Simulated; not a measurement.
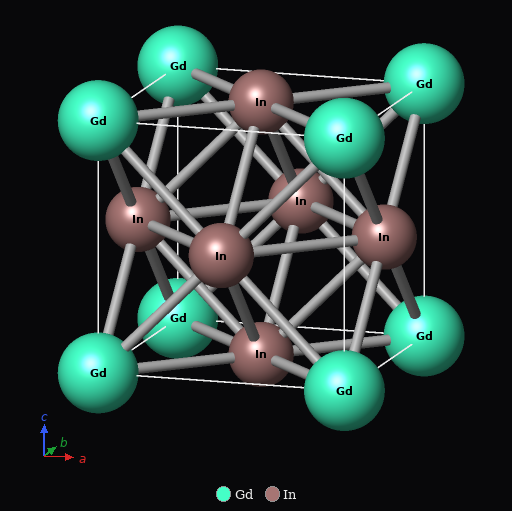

View slightly off an axis, drawn as a ball-and-stick model. The wireframe shows the conventional unit cell. Cell: a = 4.67 Å, b = 4.67 Å, c = 4.67 Å, α = 90.00°, β = 90.00°, γ = 90.00°.

Its origin is a structure type filled with these elements by a generator (whether the compound takes this form wasn't checked). Earlier steps of the study, as a rule a relaxation of our own, may have changed the cell and positions, so they can lie some per cent off the listed ones. The program was used for an electronic-structure calculation on it.

**What is this?**

The material is GdIn3. Symmetry: Pm-3m (No. 221), primitive cubic lattice. Type of structure: Cu₃Au (L1₂) type. The cell comprises 1 formula unit: 1 Gd, 3 In. Gd is surrounded by twelve In in a cuboctahedral arrangement at about 3.3 Å. Each In atom has eight In and four Gd in a cuboctahedral arrangement (about 3.3 Å to In, 3.3 Å to Gd) around it. The bonds build a three-dimensional framework.

Calculation details: unnamed code, DFT PBE+U, scalar-relativistic, plane waves, PAW; a basis cut at 420 eV, k-points about 0.32 Å⁻¹ apart, Gaussian smearing of 0.05 eV, U_eff = 6.00 eV on Gd f, collinear spins.

**Which atoms carry magnetic moments in this run, and how do they order?**

The state reached is antiferromagnetic. Sizes: Gd 7.2 μB; net moment 0.0 μB in the run's cell of 8 atoms.

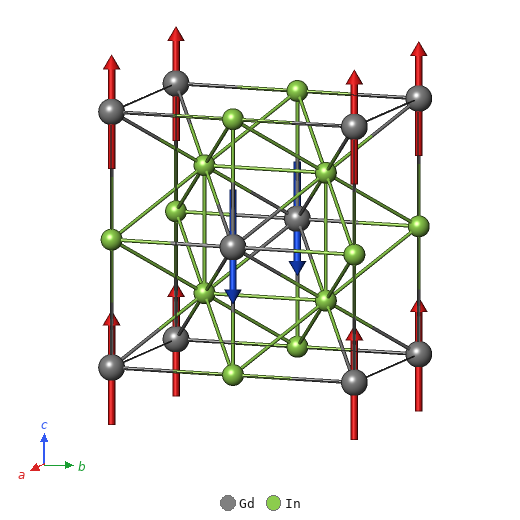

Site moments above 0.25 μB as arrows, small induced ones on non-metal atoms left out (red along the largest or up, blue against, purple across). The run's cell of 8 atoms is drawn in a reduced setting, so axes and origin can differ from the first picture.

**What is the band gap, if any?**

No gap: in this calculation bands cross the Fermi level.

**What charge does Bader's analysis assign to each element?**

Gd +1.19 e; In -0.40 e.

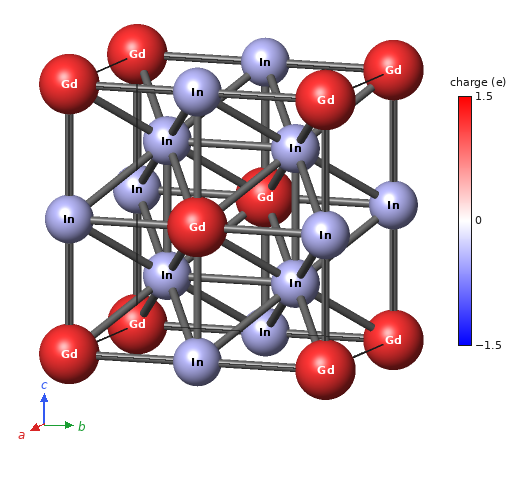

The atoms coloured by those charges. The run's cell of 8 atoms is drawn in a reduced setting, so axes and origin can differ from the first picture.

**Does this geometry sit at a stationary point of the energy?**

Yes. All forces vanish to within 0.01 eV/Å. The pressure is 0.0 GPa, close to zero.

The run behind this (8 atoms in its input, 2 SCF iterations) needed 4.9 min of wall time on 2 threads of Arm Neoverse V2, with a peak memory of 2.1 GiB. Launch command: `dft run input.yaml --threads 2 --pin off --max-ram 2662MiB --backend cpu --events-out ev --progress --plain --runs-dir out`. The host was shared, and the program was a development build.
